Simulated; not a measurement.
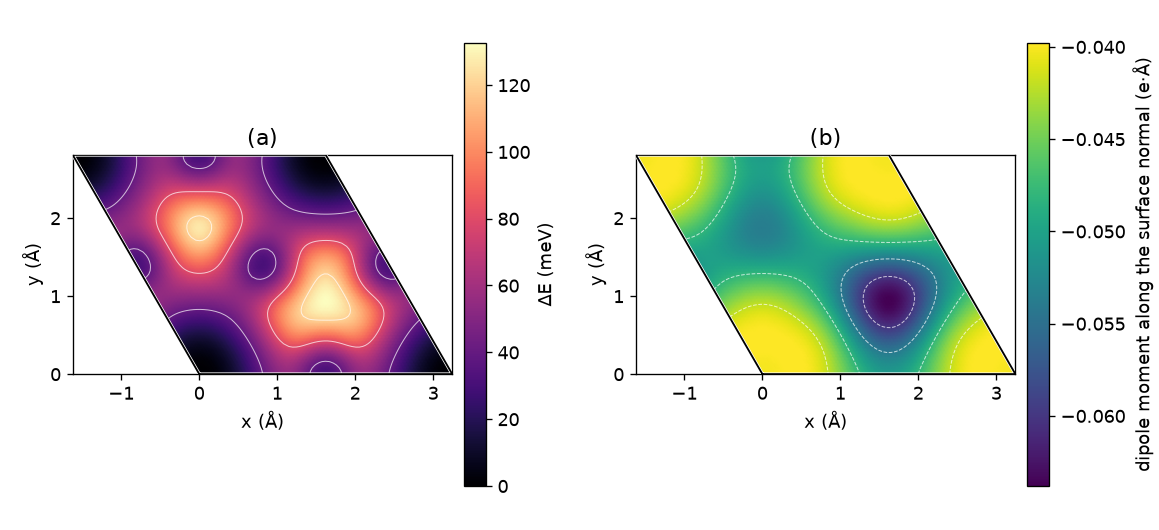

Pt on a two-dimensional sheet of WSe₂ of the 1T type (3 atoms of substrate and one adsorbate in a 1 × 1 cell). Pt is moved over the surface cell; relaxed at each place: the height of the adsorbate's atoms; substrate rigid; the origin of the map has the adsorbate above Se2. Places are given modulo a cell vector. The map is drawn in real space over the plane of the surface. The grid has 6 × 6 points; 10 points were computed and 26 follow by symmetry. Energies are in meV, from the lowest grid point. With one adsorbate in each 1 × 1 cell, its nearest image is 3.2 Å away, so neighbouring adsorbates interact. The calculation used an electronic-structure code, DFT PBE+D3(BJ), scalar-relativistic, plane waves, PAW. Settings: cutoff 420 eV, k-mesh 9×9×1, gaussian smearing 0.1 eV, spin-polarised.

Panel (a) is the energy and panel (b) the computed dipole moment along the surface normal on the same grid.

Drawn: a smooth colour map with a few white contour lines, the outline of one cell of the plane. Between grid points the surface is interpolated.

> How does the dipole moment along the surface normal vary over the map, and what is it at the lowest grid point?

It runs from −0.06 e·Å at a threefold hollow over a second-layer W atom, (4/6, 2/6) of the cell vectors to −0.04 e·Å at (0/6, 1/6) of the cell vectors [nearest 1 Se at 2.37 Å]. At the lowest grid point, the top site over a surface Se atom, (0/6, 0/6) of the cell vectors, it is −0.04 e·Å.

PAW datasets: the set soft_1.

The run behind this (4 atoms in its input) took 24 min (wall time) on 2 threads of Arm Neoverse N1. The command was `dft run input.yaml --threads 2 --pin off --max-ram 6144MiB --backend cpu --events-out ev --progress --plain --runs-dir out`. The host was shared with other jobs. The program was a development build.
